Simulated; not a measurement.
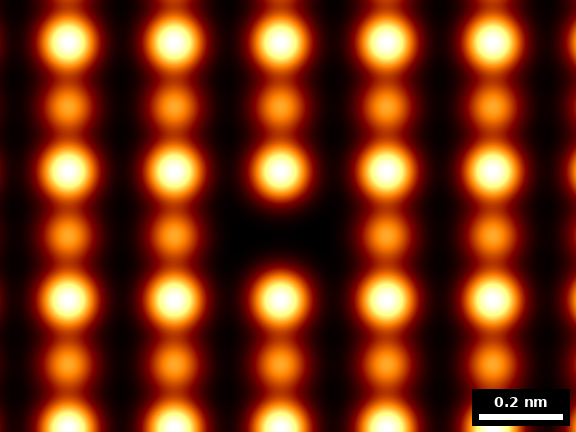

Z-contrast image of Mg (P6/mmm, No. 191) along [210]. The image is simulated as a sum over atoms of Z^1.7, blurred by a 1.02 Å probe (no channelling). The display is stretched by a gamma of 0.8; percentages refer to the linear signal.

The sample is 1 repeat (8.9 Å) thick. One point defect was put into the perfect crystal, without relaxing the atoms around it. Brightness is counted from the darkest point of the image. Host structure: the input geometry of an electronic-structure calculation (not necessarily at equilibrium); the starting structure was generated, so it need not be a known form of this composition.

**Where is the defect (in Å from the left and the top edge), and what does its contrast suggest?**

At about 7 Å from the left and 6 Å from the top. The column has all but vanished there, which points to a vacancy or a much lighter atom. The column holds 1 atom (Mg) through the sample, and one Mg atom is missing, so its peak vanishes.

Cost: the calculation behind this (3 atoms in its input) took 1.8 s of wall time on 2 threads of Arm Neoverse V2. Command: `dft run input.yaml --threads 2 --pin off --max-ram 5120MiB --backend cpu --events-out ev --progress --plain --runs-dir out`. The host was shared, so the time is rough. The program was a development build.
